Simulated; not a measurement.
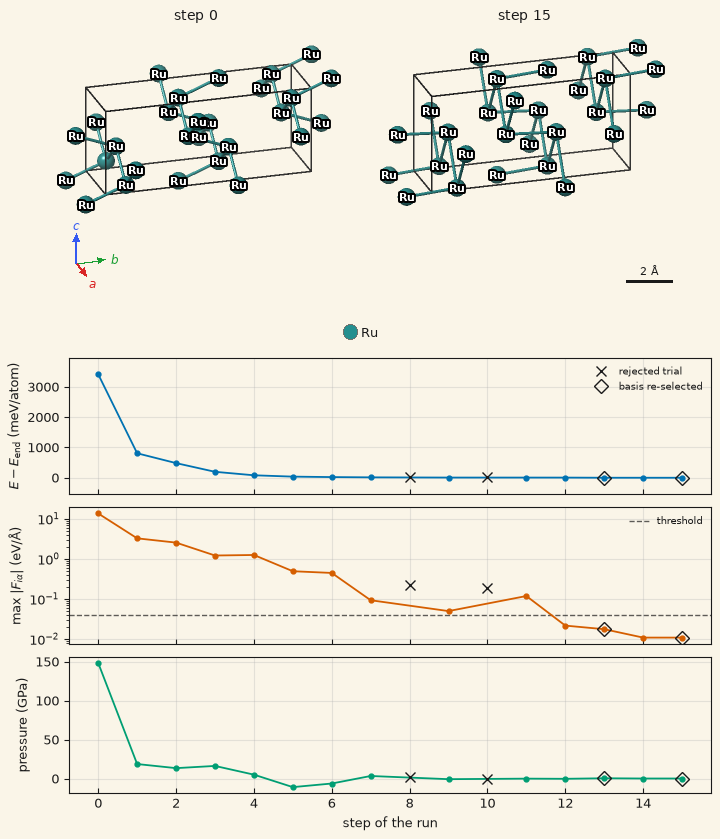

First and last geometry of a relaxation of crystalline Ru (built on the black phosphorus_64 type) (coarse preliminary run), with the history of the run. A ball-and-stick model of the conventional cell (2 times the calculation's cell), seen from a free direction. Lengths and directions refer to the drawn axes.

Case: black phosphorus type (Cmce, No. 64).

These are results of an electronic-structure code, DFT PBEsol, scalar-relativistic, plane waves, PAW, not measurements.

Input file:
```yaml
crystal:
  lattice:
    - [1.5001501721, -4.7587845338, 0.0]
    - [1.5001501721, 4.7587845338, 0.0]
    - [0.0, 0.0, 3.9701859539]
  atoms:
    - { symbol: Ru, position: [0.098, 0.902, 0.91] }
    - { symbol: Ru, position: [0.598, 0.402, 0.59] }
    - { symbol: Ru, position: [0.902, 0.098, 0.09] }
    - { symbol: Ru, position: [0.402, 0.598, 0.41] }
basis:
  ecutwfc: 420
kpoints:
  mp_grid: { grid: [6, 6, 4] }
hamiltonian:
  xc: pbesol
scf:
  occupations: { method: gaussian, width: 0.1 }
  lower_state_search: "off"
output:
  forces: true
  stress: true
  eigenvalues: true
relax:
  adjacent_minimum: "off"
  f_tol: 0.04
  max_steps: 70
  cell: { stress_tol: 0.4 }
```

What do the curves and the structures tell?

It converged. After 11 accepted moves (15 points after the start) the energy has fallen by 3415 meV per atom. Largest force component: 14 eV/Å at the start, 0.011 eV/Å at the end. Pressure: 148.34 GPa at the start and 0.22 GPa at the end. The line search rejected the trial steps at points 8, 10 of the run, counted from 0. At 2 points the geometry stayed and the basis and grid were re-selected for the new cell (energy shift of 4.6 meV per atom at most each time). The largest moves relative to the cell, 0.43 Å, are those of Ru1, Ru2, Ru3 and Ru4. Ru4 goes along [0 1 3]. The volume changes by +0.6 %, with a 3.000 → 2.707 Å (−9.8 %), b 9.518 → 9.203 Å (−3.3 %), c 3.970 → 4.576 Å (+15.3 %). Among the contacts that change: Ru1–Ru3 3.337 → 2.645 Å, Ru1–Ru2 1.966 → 2.523 Å, Ru1–Ru3 (another image) 1.998 → 2.340 Å, Ru1–Ru1 3.000 → 2.707 Å. Among the angles between lasting bonds that change: Ru2–Ru1–Ru2 99.5° → 64.9°, Ru2–Ru1–Ru3 103.4° → 93.3°. The space group stays Cmce (No. 64). The run took about 23 core-seconds on a shared host.

| step | E − E(0), meV/atom | largest force component, eV/Å | pressure, GPa | volume, Å³/atom | note |
| --- | --- | --- | --- | --- | --- |
| 0 | 0.00 | 13.5591 | 148.34 | 14.171 |  |
| 1 | -2607.33 | 3.2517 | 18.78 | 15.780 |  |
| 2 | -2931.99 | 2.5430 | 13.52 | 14.682 |  |
| 3 | -3219.07 | 1.2129 | 16.35 | 13.735 |  |
| 4 | -3333.94 | 1.2498 | 5.17 | 14.008 |  |
| 5 | -3378.37 | 0.4916 | -10.82 | 14.672 |  |
| 6 | -3393.48 | 0.4456 | -6.19 | 14.429 |  |
| 7 | -3402.18 | 0.0929 | 3.45 | 13.982 |  |
| 8 | -3401.43 | 0.2252 | 2.11 | 14.119 | rejected |
| 9 | -3409.38 | 0.0498 | -0.63 | 14.238 |  |
| 10 | -3407.08 | 0.1864 | 0.22 | 14.261 | rejected |
| 11 | -3409.86 | 0.1184 | 0.06 | 14.193 |  |
| 12 | -3410.41 | 0.0217 | -0.15 | 14.227 |  |
| 13 | -3415.02 | 0.0176 | 0.53 | 14.227 | same geometry, new basis |
| 14 | -3415.24 | 0.0109 | 0.22 | 14.249 |  |
| 15 | -3415.25 | 0.0109 | 0.22 | 14.249 | same geometry, new basis |

Limits of the set-up: the k-point mesh may be coarse for a cell with partly filled bands.
